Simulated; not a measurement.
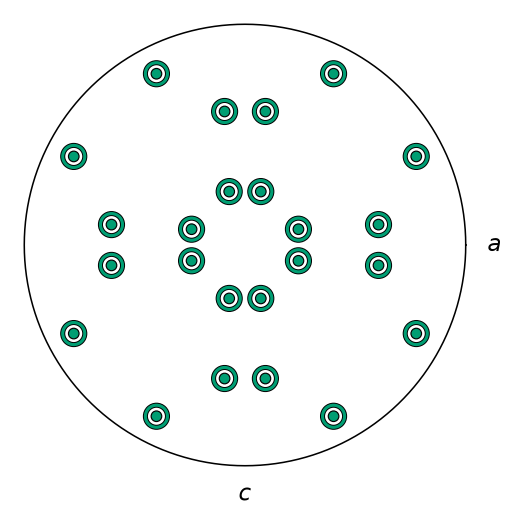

Stereographic projection: filled dots lie in the upper hemisphere, open rings in the lower. The b axis points at the viewer. The poles are all faces of one general form. Computed from the symmetry operations of a computed or model structure of composition Cr, which need not be its known form.

Question: Identify the point group and its elements.

Answer: m-3m (Oh), order 48, cubic system: three fourfold axes, four threefold axes, six twofold axes, nine mirror planes, an inversion centre.

Question: Which physical properties does it allow?

Answer: It is centrosymmetric, so neither piezoelectric nor pyroelectric; it is not chiral.

Timing: the r2SCAN relaxation behind this (2 atoms in its input) took 23 s on one thread of Intel Xeon Platinum 8259CL (Skylake/Cascade Lake). The host was shared, and the program was a development build.
